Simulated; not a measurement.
# Run report: Li2WO4, geometry relaxation (part 2 of 2)

Continued. System: Li2WO4 (7 atoms in the cell). Method: DFT, r2SCAN+rVV10, plane waves, PAW, no spin polarisation; cutoff 500 eV, 6×6×6 k-mesh, Fermi–Dirac smearing of 0.03 eV. The structure was built on a prototype by a generator; it need not be a known phase. The geometry comes from this level: PBEsol.

Geometry of the input (Å; fractional positions):
```
5.2165  -1.9201  0.5330
5.2165  1.9201  0.5330
-1.8568  0.0000  3.4936
Li 0.5787  0.5787  0.4020
Li 1.0772  1.0772  0.9005
W  0.3280  0.3280  0.7115
O  0.5187  0.5187  0.8307
O  0.1373  0.1373  0.4494
O  0.3280  0.3280  0.1632
O  0.8280  0.8280  0.6711
```

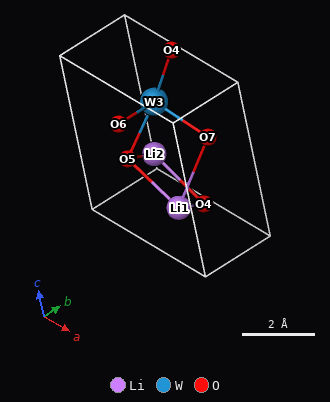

The geometry at step 3 of the log (ball-and-stick view of the reduced cell, seen slightly off an axis; atoms are numbered from 1 in the order of the input).

What the program printed, continued
```
Crystal: 7 atoms, lattice volume = 72.349 Å³
rVV10 density: all electrons in the spheres
iter 1 solved again at ethr=1.27e-7 eV; its pass at ethr=3.10e-3 eV (dr2=5.61e-5 eV) is discarded
SCF iter   1: F=—  HF=-13083.880936 eV  |F-HF|=—  |Δ(HF+E_count)|=         —  Δρ=3.07e-4  dr2=5.66e-5  dr2_τ=4.45e-4  ethr=1.27e-7  ⟨swp⟩=2.0  Hψ=8979  notcnv=0
preconditioner: auto → none  [insulator: Δε(μ)=2.143 eV  Ē_g=13.903 eV  σ=0.030 eV  W_gap=1.00  n_scr=14 (ndim 8)  ℏωp=24.7 eV  f_vac=0.060  D(μ)=0.00/eV (n_scr^D=0)  ε∞_Penn≈4.2]
SCF iter   2: F=—  HF=-13083.881017 eV  |F-HF|=—  |Δ(HF+E_count)|=   8.07e-5  Δρ=2.60e-4  dr2=4.55e-5  dr2_τ=7.04e-6  ethr=1.27e-7  ⟨swp⟩=2.0  Hψ=3264  notcnv=0
SCF iter   3: F=—  HF=-13083.881010 eV  |F-HF|=—  |Δ(HF+E_count)|=   7.12e-6  Δρ=1.07e-4  dr2=4.91e-6  dr2_τ=8.58e-7  ethr=1.03e-7  ⟨swp⟩=2.1  Hψ=2708  notcnv=0
SCF iter   4: F=—  HF=-13083.881009 eV  |F-HF|=—  |Δ(HF+E_count)|=   4.78e-7  Δρ=3.30e-5  dr2=3.93e-7  dr2_τ=1.02e-7  ethr=1.11e-8  ⟨swp⟩=2.4  Hψ=2994  notcnv=0
SCF iter   5: F=—  HF=-13083.881009 eV  |F-HF|=—  |Δ(HF+E_count)|=   1.22e-7  Δρ=1.32e-5  dr2=7.46e-8  dr2_τ=1.52e-8  ethr=8.94e-10  ⟨swp⟩=2.2  Hψ=2858  notcnv=0
SCF iter   6: F=-13083.881009 eV  HF=-13083.881009 eV  |F-HF|=1.53e-9  |Δ(HF+E_count)|=   1.05e-9  Δρ=6.31e-6  dr2=1.19e-8  dr2_τ=1.96e-9  ethr=8.46e-11  ⟨swp⟩=8.0  Hψ=11320  notcnv=0
SCF 6 converged in 6 iterations: F = -13083.881009 eV  dr2 = 1.19e-8
relax step   6: F+E_penalty+E_count = -13083.88100924 eV  Δ(F+E_penalty+E_count) = -3.097e-5 eV  max|allowed force component| = 1.496e-2 eV/Å  Δτ_max = 0.0026 Å  P = -0.027 GPa  Ω = 72.349 Å³  energy of the carried Pulay correction = +7.633e-4 eV  (6 SCF iters, dr2 threshold 3.72e-8 eV, accepted)
Crystal: 7 atoms, lattice volume = 72.360 Å³
rVV10 density: all electrons in the spheres
iter 1 solved again at ethr=1.42e-8 eV; its pass at ethr=3.10e-3 eV (dr2=6.26e-6 eV) is discarded
SCF iter   1: F=—  HF=-13083.880994 eV  |F-HF|=—  |Δ(HF+E_count)|=         —  Δρ=1.20e-4  dr2=6.64e-6  dr2_τ=1.19e-4  ethr=1.42e-8  ⟨swp⟩=2.5  Hψ=8783  notcnv=0
preconditioner: auto → none  [insulator: Δε(μ)=2.148 eV  Ē_g=13.904 eV  σ=0.030 eV  W_gap=1.00  n_scr=14 (ndim 8)  ℏωp=24.7 eV  f_vac=0.060  D(μ)=0.00/eV (n_scr^D=0)  ε∞_Penn≈4.2]
SCF iter   2: F=—  HF=-13083.881010 eV  |F-HF|=—  |Δ(HF+E_count)|=   1.65e-5  Δρ=9.04e-5  dr2=4.71e-6  dr2_τ=7.62e-7  ethr=1.42e-8  ⟨swp⟩=2.0  Hψ=3264  notcnv=0
SCF iter   3: F=—  HF=-13083.881010 eV  |F-HF|=—  |Δ(HF+E_count)|=   6.81e-7  Δρ=4.47e-5  dr2=7.57e-7  dr2_τ=1.39e-7  ethr=1.07e-8  ⟨swp⟩=2.0  Hψ=2665  notcnv=0
SCF iter   4: F=—  HF=-13083.881010 eV  |F-HF|=—  |Δ(HF+E_count)|=   7.37e-8  Δρ=1.59e-5  dr2=7.02e-8  dr2_τ=2.17e-8  ethr=1.72e-9  ⟨swp⟩=2.4  Hψ=3065  notcnv=0
SCF iter   5: F=-13083.881010 eV  HF=-13083.881010 eV  |F-HF|=5.32e-9  |Δ(HF+E_count)|=   2.05e-8  Δρ=5.80e-6  dr2=1.30e-8  dr2_τ=2.55e-9  ethr=3.18e-11  ⟨swp⟩=6.3  Hψ=12009  notcnv=0
SCF 7 converged in 5 iterations: F = -13083.881010 eV  dr2 = 1.30e-8
relax step   7: F+E_penalty+E_count = -13083.88100990 eV  Δ(F+E_penalty+E_count) = -6.586e-7 eV  max|allowed force component| = 2.804e-3 eV/Å  Δτ_max = 0.0009 Å  P = -0.010 GPa  Ω = 72.360 Å³  energy of the carried Pulay correction = +7.572e-4 eV  (5 SCF iters, dr2 threshold 1.40e-8 eV, accepted)
Basis set: ecut = 500 eV, 1805 PW (Γ), exchange–correlation on 180×180×144 points (64 copies of the dense FFT grid, shifted against one another)
rVV10 density: all electrons in the spheres
Initial wavefunctions: pseudopotential atomic-orbital guess (no wavefunctions were taken with the density)
iter 1 solved again at ethr=2.47e-8 eV; its pass at ethr=3.10e-3 eV (dr2=1.09e-5 eV) is discarded
SCF iter   1: F=—  HF=-13083.880243 eV  |F-HF|=—  |Δ(HF+E_count)|=         —  Δρ=9.19e-5  dr2=5.14e-7  dr2_τ=3.15e-6  ethr=2.47e-8  ⟨swp⟩=3.4  Hψ=14600  notcnv=0
preconditioner: auto → none  [insulator: Δε(μ)=2.149 eV  Ē_g=13.905 eV  σ=0.030 eV  W_gap=1.00  n_scr=14 (ndim 8)  ℏωp=24.7 eV  f_vac=0.060  D(μ)=0.00/eV (n_scr^D=0)  ε∞_Penn≈4.2]
SCF iter   2: F=—  HF=-13083.880252 eV  |F-HF|=—  |Δ(HF+E_count)|=   9.01e-6  Δρ=4.55e-5  dr2=1.27e-7  dr2_τ=4.32e-7  ethr=1.17e-9  ⟨swp⟩=2.0  Hψ=2991  notcnv=0
SCF iter   3: F=—  HF=-13083.880253 eV  |F-HF|=—  |Δ(HF+E_count)|=   6.70e-7  Δρ=1.11e-5  dr2=6.80e-8  dr2_τ=1.12e-8  ethr=2.89e-10  ⟨swp⟩=2.0  Hψ=3059  notcnv=0
SCF iter   4: F=—  HF=-13083.880253 eV  |F-HF|=—  |Δ(HF+E_count)|=   1.05e-8  Δρ=2.55e-6  dr2=3.62e-9  dr2_τ=9.83e-10  ethr=1.54e-10  ⟨swp⟩=2.0  Hψ=2883  notcnv=0
SCF iter   5: F=—  HF=-13083.880253 eV  |F-HF|=—  |Δ(HF+E_count)|=  3.18e-10  Δρ=8.53e-7  dr2=1.38e-10  dr2_τ=8.36e-11  ethr=8.23e-12  ⟨swp⟩=2.3  Hψ=2755  notcnv=0
SCF iter   6: F=—  HF=-13083.880253 eV  |F-HF|=—  |Δ(HF+E_count)|=  2.40e-10  Δρ=4.77e-7  dr2=1.01e-10  dr2_τ=2.13e-11  ethr=1.00e-12  ⟨swp⟩=6.5  Hψ=8893  notcnv=0
SCF iter   7: F=-13083.880253 eV  HF=-13083.880253 eV  |F-HF|=1.82e-12  |Δ(HF+E_count)|=  1.82e-11  Δρ=7.60e-8  dr2=2.38e-12  dr2_τ=9.58e-13  ethr=1.00e-12  ⟨swp⟩=5.0  Hψ=9039  notcnv=0
SCF 8 converged in 7 iterations: F = -13083.880253 eV  dr2 = 2.38e-12
  greatest PAW one-centre occupation: 0.999 electrons in one spin orbital (limit 2), on the Li atom at site 1 (counted from 0), in its partial waves of l = 0
relax step   8: F+E_penalty+E_count = -13083.88025271 eV  Δ(F+E_penalty+E_count) = +7.572e-4 eV  max|allowed force component| = 2.459e-3 eV/Å  Δτ_max = 0.0000 Å  P = -0.002 GPa  Ω = 72.360 Å³  stress off target by 1.33e-2 GPa  SCF on the basis re-selected at this cell (its energy is not comparable with the rows above)  (7 SCF iters)
basis re-selected at this cell: Δ(F+E_penalty+E_count) = +7.572e-4 eV, ΔP = +0.008 GPa vs the last step (what re-selecting the basis moved, of the pressure what is left beyond the Pulay correction that the steps carried, after the strain that the cell walked since its last selection, with what the two solves' SCF thresholds leave and, on support functions, any second-order correction that the steps lacked; it is no measure of the basis error at this ecutwfc). The dense FFT grid was sized anew with the basis: this SCF ran on 45×45×36 points, the steps before it on 48×48×36, so part of this shift can come from that change (see relax.cell in the input reference). This SCF's stress stands 1.33e-2 GPa from its target on what of the cell is left free (relax.cell.stress_tol is 5.00e-2 GPa) and its largest allowed force component is 2.46e-3 eV/Å (relax.f_tol is 1.00e-2 eV/Å): within both
SCF converged after 7 iterations
Free energy (F): -13083.880253 eV
Harris-Foulkes:  -13083.880253 eV  (|F-HF|=1.82e-12)
Internal energy: -13083.880253 eV  (E = F + TS)
E sigma→0 (E₀):  -13083.880253 eV
Fermi energy:    7.161648 eV
--- Per-component energies (eV) ---
  E_band       = -512.545404
  E_kinetic    = 1199.756606
  E_local      = -2994.580698  (includes V_loc(G=0)·N_el)
  E_nonlocal   = 121.035438
  E_hartree    = 1071.021358
  E_xc         = -559.870417
  E_vxc        = -712.541470  (∫ρ·V_xc dr)
  E_paw        = -9275.601087  (= ΣΔE_a)
  E_vpaw       = -311.149524  (= ΣTr[D̂ρ^β])
  E_aug_tail   = 0.002862  (compensation charges beyond the density's cutoff)
  E_vtau       = 42.888639  (kinetic-family band-sum trace: ∫τ·v_τ [+ j·A + Jᵃ·Aᵃ] dr)
  E_ewald      = -2644.928601
  E_core_change = -0.715712  (= ΣΔE_core)
  E_smearing   = -0.000000  (= −TS)
  E_closure    = -0.000000  (closes the sum)
  Σ components = -13083.880253   (vs F -13083.880253, Δ=0.00e0)
--- Forces (eV/Å), atoms counted from 1 ---
  atom   1  Li    -0.00007830     0.00000000     0.00074006
  atom   2  Li     0.00041785     0.00000000    -0.00053611
  atom   3  W     -0.00110440     0.00000000     0.00020433
  atom   4  O     -0.00247496     0.00000000     0.00145308
  atom   5  O      0.00204642     0.00000000    -0.00096242
  atom   6  O      0.00038716     0.00000000    -0.00057986
  atom   7  O      0.00069772     0.00000000    -0.00038517
  max |Σ_I F_I| component: 1.09e-4 eV/Å
--- Stress (GPa, compression-positive) ---
       -0.002170       0.000000      -0.001992
        0.000000      -0.013257      -0.000000
       -0.001977      -0.000000       0.010596
  P = ⅓ Tr σ = -0.0016 GPa (-0.016 kbar)
--- Band table (eV; the first three rows and the last of 68) ---
  k-point 0: bands = ["-70.2653", "-37.8367", "-37.7912", "-33.9601", "-33.8542", "-33.7894", "-13.1985", "-12.5790", "-11.8292", "-10.4710", "2.0270", "2.3381", "2.4008", "2.6695", "2.9393", "2.9563", "3.7339", "3.9641", "4.4121", "5.3080", "5.3854", "5.4041", "8.2453", "9.2155", "10.1077", "11.9562", "13.2896", "14.1501", "17.4729"]
  k-point 1: bands = ["-70.2652", "-37.8335", "-37.7940", "-33.9729", "-33.8536", "-33.7887", "-13.0786", "-12.4652", "-11.7947", "-10.5345", "1.5538", "1.8697", "2.1694", "2.4779", "2.7618", "3.2575", "3.6675", "4.1615", "4.3241", "5.1263", "5.2576", "5.4384", "8.7902", "9.2619", "10.3755", "12.6587", "13.7590", "14.6708", "17.5183"]
  k-point 2: bands = ["-70.2652", "-37.8249", "-37.8021", "-33.9984", "-33.8526", "-33.7874", "-12.9325", "-12.0941", "-11.7188", "-10.6726", "0.1443", "1.0082", "2.2043", "2.2809", "2.8114", "3.4749", "3.5759", "3.8549", "4.5739", "4.9490", "5.3038", "5.5160", "9.3407", "9.8340", "10.9368", "13.0824", "14.8492", "16.1052", "17.6782"]
  k-point 67: bands = ["-70.2651", "-37.8136", "-37.8131", "-34.0111", "-33.8520", "-33.7867", "-12.8918", "-11.8239", "-11.6965", "-10.7492", "-0.6315", "0.7987", "2.1087", "2.2763", "2.9831", "3.4121", "3.5092", "3.7537", "4.5136", "4.7799", "5.5201", "5.6526", "9.3770", "10.3553", "11.2443", "13.1286", "15.7194", "16.5482", "17.3439"]
--- Relaxed structure (7 steps of the walk, 7 accepted, 1 SCFs on fresh bases) ---
  F+E_penalty+E_count = -13083.88025271 eV   max|allowed force component| = 2.459e-3 eV/Å   (the final SCF, on the basis selected at the relaxed cell)
  cell:  # Å, volume = 72.3604 Å³
    - [5.12259005129345, -1.921714809223341, 0.47746688011410954]
    - [5.12259005129345, 1.921714809223341, 0.47746688011410954]
    - [-1.8613774844224873, 8.183327573661175e-19, 3.501802924577909]
  atoms:
    - { symbol: Li, position: [0.5795209706142779, 0.5795209706142779, 0.40378824496944044] }
    - { symbol: Li, position: [1.0764648767399618, 1.0764648767399618, 0.9008164567175985] }
    - { symbol: W, position: [0.3279996224354063, 0.3279996224354063, 0.712237196878929] }
    - { symbol: O, position: [0.5222746644627527, 0.5222746644627527, 0.8352176562684179] }
    - { symbol: O, position: [0.13371875500640698, 0.13371875500640698, 0.446785077004365] }
    - { symbol: O, position: [0.32800215779231096, 0.32800215779231096, 0.16116747183731345] }
    - { symbol: O, position: [0.8279930828488833, 0.8279930828488833, 0.6683378962239367] }
```

File rho_z.tsv
```
# z_ang	rho[e/angstrom^3]
# format = dft-planar-average/11
# lattice	5.122590051	-1.921714809	0.477466880
# lattice	5.122590051	1.921714809	0.477466880
# lattice	-1.861377484	0.000000000	3.501802925
# sites	7
# site	3	5.185694370	-0.000000000	1.967390997
# site	3	9.351817066	-0.000000000	4.182434355
# site	74	2.034672924	0.000000000	2.807332212
# site	8	3.796142660	0.000000000	3.423505341
# site	8	0.538337045	0.000000000	1.692245843
# site	8	3.060447677	-0.000000000	0.877597058
# site	8	7.238909145	-0.000000000	3.131066148
0.000000	3.293078e-1
0.110160	3.002855e-1
0.220321	3.082205e-1
0.330481	3.371054e-1
0.440641	3.688864e-1
0.550802	3.905757e-1
0.660962	3.959972e-1
0.771122	3.841402e-1
0.881283	3.590463e-1
0.991443	3.318089e-1
1.101603	3.210208e-1
1.211764	3.451979e-1
1.321924	4.080392e-1
1.432084	4.915729e-1
1.542245	5.663912e-1
1.652405	6.095428e-1
1.762565	6.168872e-1
1.872726	6.035209e-1
1.982886	5.946078e-1
2.093046	6.134632e-1
2.203207	6.701486e-1
2.313367	7.559951e-1
2.423528	8.495605e-1
2.533688	9.291523e-1
2.643848	9.838492e-1
2.754009	1.015071e0
2.864169	1.027275e0
2.974329	1.021500e0
3.084490	9.979956e-1
3.194650	9.584684e-1
3.304810	9.039051e-1
3.414971	8.317495e-1
3.525131	7.380767e-1
3.635291	6.251853e-1
3.745452	5.059939e-1
3.855612	4.008736e-1
```

File v_z.tsv
```
# z_ang	v_es[eV]	v_tot[eV]
# format = dft-planar-average/11
# xc	r2scan
# density_cutoff_ev	2500
# datasets	Li=:simpson_from_first_knot:soft	W=:simpson_from_first_knot:soft:shift=0	O=:simpson_from_first_knot:soft:shift=0
# lattice	5.122590051	-1.921714809	0.477466880
# lattice	5.122590051	1.921714809	0.477466880
# lattice	-1.861377484	0.000000000	3.501802925
# sites	7
# site	3	5.185694370	-0.000000000	1.967390997
# site	3	9.351817066	-0.000000000	4.182434355
# site	74	2.034672924	0.000000000	2.807332212
# site	8	3.796142660	0.000000000	3.423505341
# site	8	0.538337045	0.000000000	1.692245843
# site	8	3.060447677	-0.000000000	0.877597058
# site	8	7.238909145	-0.000000000	3.131066148
0.000000	7.116097e0	-2.208479e0
0.110160	7.803202e0	-1.220063e0
0.220321	8.111172e0	-7.805214e-1
0.330481	8.215439e0	-6.103550e-1
0.440641	8.207486e0	-4.005311e-1
0.550802	8.153184e0	-2.279339e-1
0.660962	8.177857e0	-2.838602e-1
0.771122	8.284305e0	-4.306383e-1
0.881283	8.405282e0	-4.403873e-1
0.991443	8.427354e0	-4.525118e-1
1.101603	8.177778e0	-8.057456e-1
1.211764	7.718737e0	-1.463301e0
1.321924	7.167383e0	-2.235241e0
1.432084	6.440801e0	-3.182161e0
1.542245	5.573675e0	-4.283712e0
1.652405	4.792080e0	-5.325048e0
1.762565	4.158712e0	-6.259131e0
1.872726	3.555672e0	-7.207473e0
1.982886	2.784673e0	-8.353515e0
2.093046	1.883177e0	-9.673530e0
2.203207	1.011097e0	-1.107440e1
2.313367	2.230527e-1	-1.244632e1
2.423528	-4.867523e-1	-1.362275e1
2.533688	-1.235469e0	-1.468524e1
2.643848	-2.131201e0	-1.579513e1
2.754009	-2.921309e0	-1.673192e1
2.864169	-3.402930e0	-1.726520e1
2.974329	-3.548771e0	-1.729507e1
3.084490	-3.330327e0	-1.685326e1
3.194650	-2.694180e0	-1.591768e1
3.304810	-1.640918e0	-1.439521e1
3.414971	-3.308636e-1	-1.248170e1
3.525131	1.108235e0	-1.038063e1
3.635291	2.714229e0	-8.106464e0
3.745452	4.422189e0	-5.814151e0
3.855612	5.973674e0	-3.769651e0
```

Trajectory as extended XYZ (Å, eV, eV/Å), 8 frames, from step=1 to step=8
```
7
Lattice="5.2165 -1.9201 0.5330 5.2165 1.9201 0.5330 -1.8568 0.0000 3.4936" Properties=species:S:1:pos:R:3:forces:R:3 step=1 energy=-13083.87173 pressure_GPa=-1.44
Li    5.2915    0.0000    2.0212    0.0034   0.0000   0.0035
Li    9.5664    0.0000    4.2943   -0.0034   0.0000  -0.0009
W     2.1010    0.0000    2.8352   -0.0647   0.0000   0.1223
O     3.8692    0.0000    3.4552   -0.0855   0.0000   0.0057
O     0.5981    0.0000    1.7165    0.0425   0.0000   0.0714
O     3.1191    0.0000    0.9199    0.0968   0.0000  -0.1824
O     7.3926    0.0000    3.2271    0.0110   0.0000  -0.0197
7
Lattice="5.1894 -1.9184 0.5205 5.1894 1.9184 0.5205 -1.8551 0.0000 3.4899" Properties=species:S:1:pos:R:3:forces:R:3 step=2 energy=-13083.87681 pressure_GPa=-0.30
Li    5.2590    0.0000    2.0074    0.0056   0.0000   0.0011
Li    9.5089    0.0000    4.2664   -0.0036   0.0000  -0.0033
W     2.0853    0.0000    2.8227   -0.0324   0.0000   0.0630
O     3.8476    0.0000    3.4458    0.0350   0.0000   0.0225
O     0.5831    0.0000    1.7105   -0.0389   0.0000  -0.0176
O     3.1037    0.0000    0.9072    0.0181   0.0000  -0.0348
O     7.3513    0.0000    3.1994    0.0160   0.0000  -0.0306
7
Lattice="5.1416 -1.9187 0.4941 5.1416 1.9187 0.4941 -1.8560 0.0000 3.4915" Properties=species:S:1:pos:R:3:forces:R:3 step=3 energy=-13083.88030 pressure_GPa=0.32
Li    5.2028    0.0000    1.9780    0.0077   0.0000   0.0056
Li    9.4053    0.0000    4.2118   -0.0087   0.0000  -0.0029
W     2.0527    0.0000    2.8077   -0.0001   0.0000   0.0015
O     3.8129    0.0000    3.4307    0.0174   0.0000   0.0062
O     0.5517    0.0000    1.6971   -0.0155   0.0000  -0.0116
O     3.0727    0.0000    0.8889   -0.0059   0.0000   0.0110
O     7.2745    0.0000    3.1510    0.0050   0.0000  -0.0098
7
Lattice="5.1273 -1.9204 0.4828 5.1273 1.9204 0.4828 -1.8590 0.0000 3.4971" Properties=species:S:1:pos:R:3:forces:R:3 step=4 energy=-13083.88085 pressure_GPa=0.14
Li    5.1873    0.0000    1.9700    0.0027   0.0000   0.0017
Li    9.3683    0.0000    4.1923   -0.0032   0.0000  -0.0010
W     2.0412    0.0000    2.8040   -0.0155   0.0000   0.0313
O     3.8006    0.0000    3.4274    0.0112   0.0000  -0.0100
O     0.5405    0.0000    1.6944    0.0015   0.0000  -0.0145
O     3.0640    0.0000    0.8802    0.0008   0.0000  -0.0021
O     7.2497    0.0000    3.1343    0.0023   0.0000  -0.0052
7
Lattice="5.1227 -1.9214 0.4789 5.1227 1.9214 0.4789 -1.8603 0.0000 3.4997" Properties=species:S:1:pos:R:3:forces:R:3 step=5 energy=-13083.88098 pressure_GPa=-0.00
Li    5.1837    0.0000    1.9669    0.0017   0.0000   0.0028
Li    9.3557    0.0000    4.1847   -0.0029   0.0000   0.0000
W     2.0364    0.0000    2.8051   -0.0133   0.0000   0.0244
O     3.7968    0.0000    3.4250   -0.0037   0.0000  -0.0071
O     0.5378    0.0000    1.6927    0.0082   0.0000  -0.0020
O     3.0604    0.0000    0.8786    0.0111   0.0000  -0.0207
O     7.2408    0.0000    3.1304   -0.0010   0.0000   0.0024
7
Lattice="5.1221 -1.9218 0.4772 5.1221 1.9218 0.4772 -1.8614 0.0000 3.5016" Properties=species:S:1:pos:R:3:forces:R:3 step=6 energy=-13083.88101 pressure_GPa=-0.03
Li    5.1846    0.0000    1.9671   -0.0002   0.0000  -0.0003
Li    9.3512    0.0000    4.1817   -0.0002   0.0000   0.0004
W     2.0346    0.0000    2.8064   -0.0073   0.0000   0.0149
O     3.7955    0.0000    3.4239    0.0004   0.0000  -0.0035
O     0.5378    0.0000    1.6920    0.0018   0.0000  -0.0004
O     3.0600    0.0000    0.8773    0.0061   0.0000  -0.0118
O     7.2384    0.0000    3.1299   -0.0006   0.0000   0.0004
7
Lattice="5.1226 -1.9217 0.4775 5.1226 1.9217 0.4775 -1.8614 0.0000 3.5018" Properties=species:S:1:pos:R:3:forces:R:3 step=7 energy=-13083.88101 pressure_GPa=-0.01
Li    5.1857    0.0000    1.9674   -0.0002   0.0000   0.0007
Li    9.3518    0.0000    4.1824    0.0006   0.0000  -0.0004
W     2.0347    0.0000    2.8073   -0.0010   0.0000   0.0000
O     3.7961    0.0000    3.4235   -0.0028   0.0000   0.0013
O     0.5383    0.0000    1.6922    0.0024   0.0000  -0.0008
O     3.0604    0.0000    0.8776    0.0004   0.0000  -0.0006
O     7.2389    0.0000    3.1311    0.0007   0.0000  -0.0003
7
Lattice="5.1226 -1.9217 0.4775 5.1226 1.9217 0.4775 -1.8614 0.0000 3.5018" Properties=species:S:1:pos:R:3:forces:R:3 step=8 energy=-13083.88025 pressure_GPa=-0.00
Li    5.1857    0.0000    1.9674   -0.0001   0.0000   0.0007
Li    9.3518    0.0000    4.1824    0.0004   0.0000  -0.0005
W     2.0347    0.0000    2.8073   -0.0011   0.0000   0.0002
O     3.7961    0.0000    3.4235   -0.0025   0.0000   0.0015
O     0.5383    0.0000    1.6922    0.0020   0.0000  -0.0010
O     3.0604    0.0000    0.8776    0.0004   0.0000  -0.0006
O     7.2389    0.0000    3.1311    0.0007   0.0000  -0.0004
```

Key numbers

- outcome: converged
- space group (tolerance 0.01 Å): Imm2 (44)
- electrons treated: 44
- free energy: −13083.8803 eV
- Fermi energy: 7.162 eV
- gap on the k-point mesh: 2.15 eV
- pressure: 0.00 GPa
- final volume: 72.36 Å³
- largest force (length of the vector) at the end: 0.003 eV/Å
- final cell: a = 5.492 Å, b = 5.492 Å, c = 3.966 Å, α = 111.16°, β = 111.16°, γ = 40.96°
- hardware: 4 threads of Arm Neoverse V1, 24 GiB of memory available, shared host
- wall time: 1.9 min (CPU time 7.4 min)
- peak memory: 0.79 GiB

Remarks

Spin–orbit coupling is left out, which matters for W.
